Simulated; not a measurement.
## Band-structure calculation of Zn2TeS (part 2 of 2)

Continued. System: Zn2TeS (4 atoms in the cell). Method: DFT, HSE06, plane waves, PAW, no spin polarisation; cutoff 420 eV, 4×4×4 k-mesh, fixed occupations. The structure was built on a prototype by a generator; it need not be a known phase. The geometry comes from this level: r2SCAN (a point of a series of strains). It belongs to a series of runs on one base structure; here: epitaxial_xy strain +1.4%.

Output, continued
```
  k-point 2: bands = ["-32.0415", "-32.0415", "-32.0364", "-32.0178", "-32.0024", "-8.0820", "-6.0679", "-2.5072", "-2.5072", "-2.5038", "-2.4528", "-2.4315", "-2.4315", "-2.3065", "-2.2626", "-2.2248", "-2.2230", "2.7231", "3.1068", "3.5335", "3.5335", "5.2852", "5.2852", "9.8874", "10.1525", "10.8562", "11.4364", "14.1124"]
  k-point 17: bands = ["-32.0421", "-32.0421", "-32.0349", "-32.0135", "-32.0033", "-7.5910", "-5.2392", "-2.4522", "-2.4522", "-2.4478", "-2.3323", "-2.2931", "-2.2931", "-2.2737", "-2.2737", "-1.9680", "-1.7832", "0.7827", "0.7827", "2.7867", "2.9198", "2.9198", "3.2760", "11.7814", "12.0919", "12.0919", "12.5585", "13.9174"]
```

File bands.tsv
```
# k_distance	band_0	band_1	band_2	band_3	band_4	band_5	band_6	band_7	band_8	band_9	band_10	band_11	band_12	band_13	band_14	band_15	band_16	band_17	band_18	band_19	band_20	band_21	band_22	band_23	band_24	band_25	band_26	band_27
# fermi_ev = 6.046738
# lock_threshold_ev = 1e-6
# [0, 0, 0] at k_distance = 0.000000
# [0, 0.5, 0] at k_distance = 0.759132
# [0.5, 0.5, 0] at k_distance = 1.518265
# [0, 0, 0.5] at k_distance = 2.728131
# [0, 0.5, 0.5] at k_distance = 3.487263
# [0.5, 0.5, 0.5] at k_distance = 4.246395
# levels_relative_to = fermi_ev
# free_energy_ev = -14527.605765
# largest_residual_norms_ev = 3.195e-4 3.211e-4 4.268e-4 2.514e-4 4.257e-4 4.597e-4 5.168e-4 1.808e-3 2.897e-3 1.895e-3 1.859e-3 2.463e-3 2.239e-3 3.032e-3 3.127e-3 2.356e-3 2.651e-3 9.916e-4 8.330e-4 1.019e-3 1.428e-3 1.408e-3 1.038e-3 8.934e-4 1.472e-3 1.164e-3 1.234e-3 1.936e-3
0.000000	-38.088239	-38.088239	-38.083178	-38.064547	-38.049160	-14.262175	-11.895755	-8.605795	-8.605795	-8.586662	-8.488079	-8.408331	-8.408331	-8.321460	-8.315855	-8.263125	-7.958824	-5.197741	-2.934263	-2.934263	-0.246426	0.000000	0.000000	1.944585	3.562395	3.886654	6.269420	6.278109
0.759132	-38.088823	-38.088242	-38.082497	-38.062325	-38.049606	-13.885435	-11.725362	-8.554965	-8.520032	-8.482599	-8.480365	-8.346219	-8.345526	-8.322178	-8.296757	-8.263229	-8.182157	-4.709167	-4.456703	-2.888422	-2.651050	-2.217091	-0.386693	4.105597	5.248001	5.944107	6.512109	7.609021
1.518265	-38.088832	-38.088832	-38.081696	-38.060272	-38.050086	-13.642424	-11.290067	-8.495270	-8.495270	-8.436072	-8.408754	-8.408754	-8.349191	-8.287593	-8.287593	-8.077018	-8.008921	-5.509047	-5.509047	-2.955617	-2.350239	-2.350239	-1.935154	3.206158	3.761051	3.939188	3.939188	9.940266
2.728131	-38.088236	-38.088236	-38.083141	-38.064550	-38.049161	-14.128782	-12.114631	-8.553925	-8.553925	-8.550509	-8.499568	-8.478231	-8.478231	-8.353212	-8.309291	-8.271553	-8.269731	-3.323658	-2.939908	-2.513192	-2.513192	-0.761509	-0.761509	3.840697	4.105754	4.809489	5.389619	8.065653
3.487263	-38.088817	-38.088231	-38.082472	-38.062335	-38.049608	-13.868158	-11.672862	-8.568733	-8.533001	-8.513624	-8.494027	-8.321497	-8.314322	-8.291983	-8.283273	-8.102256	-8.097912	-5.957528	-5.456684	-2.188282	-1.206227	-0.931028	-0.282393	2.585071	3.932273	6.346452	6.824659	6.888188
4.246395	-38.088815	-38.088815	-38.081663	-38.060251	-38.050076	-13.637781	-11.285967	-8.498957	-8.498957	-8.494496	-8.379082	-8.339822	-8.339822	-8.320455	-8.320455	-8.014783	-7.829909	-5.264026	-5.264026	-3.260035	-3.126985	-3.126985	-2.770736	5.734688	6.045189	6.045189	6.511774	7.870686
```

File v_z.tsv
```
# z_ang	v_es[eV]	v_tot[eV]
# format = dft-planar-average/11
# xc	hse06
# density_cutoff_ev	1680
# datasets	S=:simpson_from_first_knot:soft:fock:shift=0	Zn=:simpson_from_first_knot:soft:fock:shift=0	Te=:simpson_from_first_knot:soft:fock:shift=0
# lattice	4.138399234	0.000000000	0.000000000
# lattice	0.000000000	4.138399234	0.000000000
# lattice	0.000000000	0.000000000	5.631469736
# sites	4
# site	16	0.000000000	0.000000000	0.000000000
# site	30	0.000000000	2.069199617	4.402254960
# site	52	2.069199617	2.069199617	2.815734868
# site	30	2.069199617	0.000000000	1.229214777
0.000000	3.703715e0	-4.079832e0
0.140787	3.743409e0	-3.997535e0
0.281573	3.809752e0	-3.821975e0
0.422360	3.838172e0	-3.686141e0
0.563147	3.968135e0	-3.565520e0
0.703934	4.185237e0	-3.466255e0
0.844720	4.242391e0	-3.532132e0
0.985507	4.092955e0	-3.767921e0
1.126294	3.952647e0	-3.937903e0
1.267081	3.972125e0	-3.883699e0
1.407867	4.186242e0	-3.570840e0
1.548654	4.564582e0	-3.042283e0
1.689441	4.968923e0	-2.463653e0
1.830228	5.150743e0	-2.130221e0
1.971014	5.158732e0	-2.069758e0
2.111801	5.301643e0	-2.020138e0
2.252588	5.701867e0	-1.805678e0
2.393375	6.466416e0	-1.249389e0
2.534161	7.526035e0	-3.625631e-1
2.674948	8.454373e0	4.664692e-1
2.815735	8.825313e0	8.048126e-1
2.956522	8.454373e0	4.664692e-1
3.097308	7.526035e0	-3.625631e-1
3.238095	6.466416e0	-1.249389e0
3.378882	5.701867e0	-1.805678e0
3.519669	5.301643e0	-2.020138e0
3.660455	5.158732e0	-2.069758e0
3.801242	5.150743e0	-2.130221e0
3.942029	4.968923e0	-2.463653e0
4.082816	4.564582e0	-3.042283e0
4.223602	4.186242e0	-3.570840e0
4.364389	3.972125e0	-3.883699e0
4.505176	3.952647e0	-3.937903e0
4.645963	4.092955e0	-3.767921e0
4.786749	4.242391e0	-3.532132e0
4.927536	4.185237e0	-3.466255e0
5.068323	3.968135e0	-3.565520e0
5.209110	3.838172e0	-3.686141e0
5.349896	3.809752e0	-3.821975e0
5.490683	3.743409e0	-3.997535e0
```

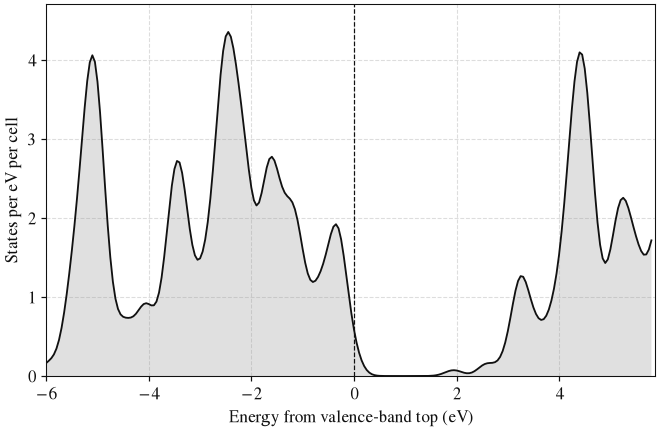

**Figure 1.** Density of states (the curve is built from the levels of the k mesh with Gaussians 0.4 eV wide, which also blur the band edges), with energies from the valence-band top. There is a gap of 1.94 eV on the k-point mesh. Small ripples come from the finite k-point mesh.

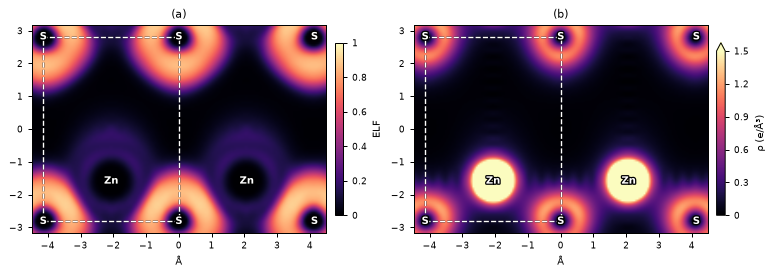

**Figure 2.** (a) electron localisation function; (b) valence electron density on the (010) plane of the conventional cell. Atoms in the plane: S and Zn. Zn–S (2.41 Å): the density is about 0.45 e/Å³ at the midpoint; the ELF is about 0.55 at the midpoint. The density dies away to nearly zero in the voids. In a PAW calculation such maps are meaningful between the atoms, not at the nuclei.

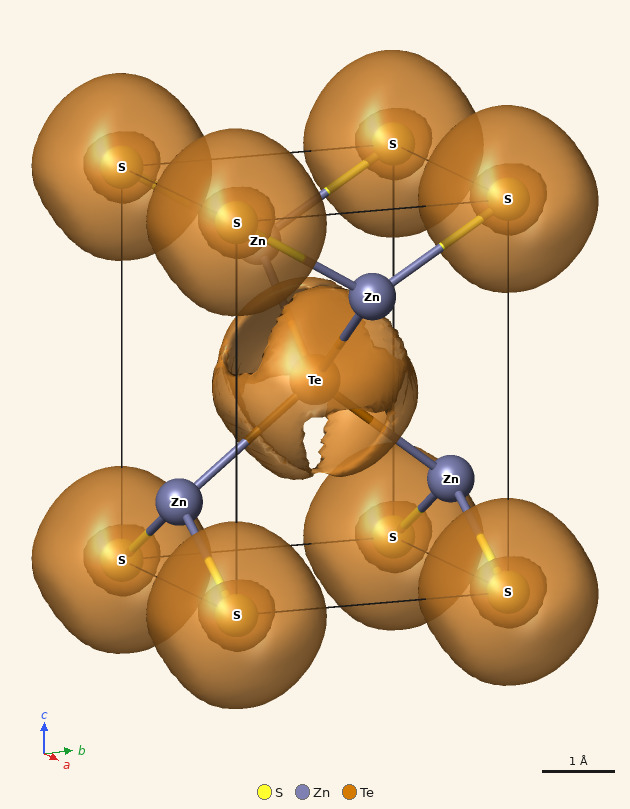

**Figure 3.** Isosurface of the electron localisation function at 0.65 (orange), seen slightly off an axis. Core shells and regions of very low density are left out. Sticks mark near contacts. The outline is the cell set on symmetry axes. Profiles from the grid: Zn–S (2.41 Å): the ELF is about 0.55 at the midpoint.

This output came from the following input.

The input
```yaml
crystal:
  lattice:
    - [4.1383992344, 0.0, 0.0]
    - [0.0, 4.1383992344, 0.0]
    - [0.0, 0.0, 5.6314697363]
  atoms:
    - { symbol: S, position: [0.0, 0.0, 0.0] }
    - { symbol: Zn, position: [0.0, 0.5, 0.7817239843] }
    - { symbol: Te, position: [0.5, 0.5, 0.5] }
    - { symbol: Zn, position: [0.5, 0.0, 0.2182760157] }
kpoints:
  mp_grid: { grid: [4, 4, 4] }
  band_path:
    path:
      - [0.0, 0.0, 0.0]
      - [0.0, 0.5, 0.0]
      - [0.5, 0.5, 0.0]
      - [0.0, 0.0, 0.5]
      - [0.0, 0.5, 0.5]
      - [0.5, 0.5, 0.5]
    npoints: 1
hamiltonian:
  xc: hse06
scf:
  occupations: { method: fixed }
  n_extra_bands: 5
output:
  forces: true
  stress: true
  eigenvalues: true
  write_density: true
  write_potential: true
  elf: true
  volumetric_format: npy
```

Launch command:
```bash
dft run input.yaml --threads 4 --pin off --max-ram 3686MiB --backend cpu --events-out ev --progress --plain --runs-dir out
```

Summary

| quantity | value |
| --- | --- |
| outcome | converged |
| space group (tolerance 0.01 Å) | P-4m2 (115) |
| electrons treated | 46 |
| free energy | −14527.6058 eV |
| Fermi energy | 6.047 eV |
| gap on the k-point mesh | 1.94 eV |
| pressure | 0.40 GPa |
| largest force (length of the vector) | under 0.001 eV/Å |
| hardware | 4 threads of Arm Neoverse V2, 24 GiB of memory available, shared host |
| wall time | 45 s (CPU time 2.7 min) |
| peak memory | 1.9 GiB |

Notes

The program warns: the exchange loop's threshold is looser than advised for the stress; the SCF threshold is looser than advised for the printed stress. Spin-orbit coupling is left out, which matters for Te.
